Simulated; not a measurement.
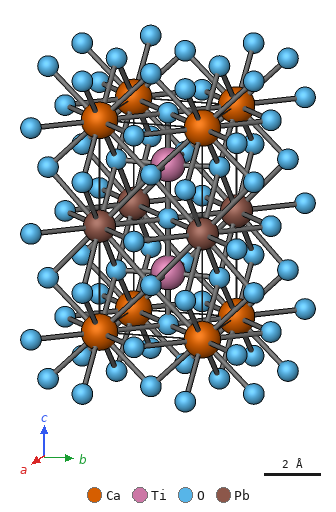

Starting structure of crystalline CaTi2PbO6 (built on the cubic perovskite A host type). The picture is a ball-and-stick view of the cell of the calculation, seen slightly off an axis.

These are results of an electronic-structure code, DFT, PBEsol, plane waves, PAW, not measurements.

Input file:
```yaml
crystal:
  lattice:
    - [3.9222569328, 0.0, 0.0]
    - [0.0, 3.9222569328, 0.0]
    - [0.0, 0.0, 7.8572790612]
  atoms:
    - { symbol: Ca, position: [0.0, 0.0, 0.0] }
    - { symbol: Ti, position: [0.5, 0.5, 0.2444228451] }
    - { symbol: O, position: [0.0, 0.5, 0.238497596] }
    - { symbol: O, position: [0.5, 0.0, 0.238497596] }
    - { symbol: O, position: [0.5, 0.5, 0.0] }
    - { symbol: Pb, position: [0.0, 0.0, 0.5] }
    - { symbol: Ti, position: [0.5, 0.5, 0.7555771549] }
    - { symbol: O, position: [0.0, 0.5, 0.761502404] }
    - { symbol: O, position: [0.5, 0.0, 0.761502404] }
    - { symbol: O, position: [0.5, 0.5, 0.5] }
kpoints:
  mp_grid: { grid: [6, 6, 4] }
hamiltonian:
  xc: pbesol
scf:
  occupations: { method: fermi_dirac, width: 0.02 }
relax:
  f_tol: 0.005
  cell: {}
```

Launched with:
```bash
dft run input.yaml --threads 4 --pin off --max-ram 6451MiB --backend cpu --events-out ev --progress --plain --runs-dir out
```

Where does the relaxation end?

Answer. The energy falls by 7.8 meV per atom in 5 accepted moves (7 points after the start). The largest force component goes from 0.028 to 0.00022 eV/Å. The pressure goes from −6.00 to −0.01 GPa. The SCF was repeated twice at an unchanged geometry on a basis and grid sized afresh for the cell, which shifted the energy by 1.3 meV per atom at most. The atoms keep their places relative to the cell (all moves are under 0.005 Å). The drawn cell changes as follows: a = b 3.922 → 3.878 Å (−1.1 %), c 7.857 → 7.767 Å (−1.2 %); the volume changes by −3.3 %. Some distances before and after: Ca1–Ti2 3.373 → 3.338 Å, O3–Pb6 2.840 → 2.806 Å, Pb6–O10 2.773 → 2.742 Å, Ca1–O5 2.773 → 2.742 Å. The space group stays P4/mmm (No. 123).

History of the run:

```tsv
step	E − E(0), meV/atom	largest force component, eV/Å	pressure, GPa	volume, Å³/atom	note
0	0.00	0.0275	-6.00	12.088	
1	-9.07	0.0227	-0.21	11.709	
2	-9.14	0.0084	0.01	11.695	
3	-9.14	0.0051	0.00	11.695	
4	-9.14	0.0002	0.00	11.695	
5	-7.82	0.0002	-0.20	11.695	same geometry, new basis
6	-7.88	0.0002	0.00	11.683	
7	-7.82	0.0002	-0.01	11.683	same geometry, new basis
```

The structure at the end:

```xyz
10
Lattice="3.8785 0.0000 0.0000 0.0000 3.8785 0.0000 0.0000 0.0000 7.7668" Properties=species:S:1:pos:R:3 pbc="T T T"
Ca    3.8785    3.8785    0.0000
Ti    1.9392    1.9392    1.9020
O     3.8785    1.9392    1.8552
O     1.9392    3.8785    1.8552
O     1.9392    1.9392    0.0000
Pb    3.8785    3.8785    3.8834
Ti    1.9392    1.9392    5.8648
O     3.8785    1.9392    5.9116
O     1.9392    3.8785    5.9116
O     1.9392    1.9392    3.8834
```

After the run, drawn alike:

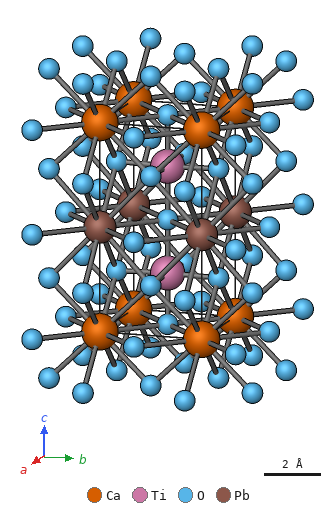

Time and hardware: the PBEsol relaxation behind this (10 atoms in its input) needed 37 s of wall time on 4 threads of Arm Neoverse N1, with a peak memory of 0.59 GiB. The machine was shared with other jobs. The program was a development build.
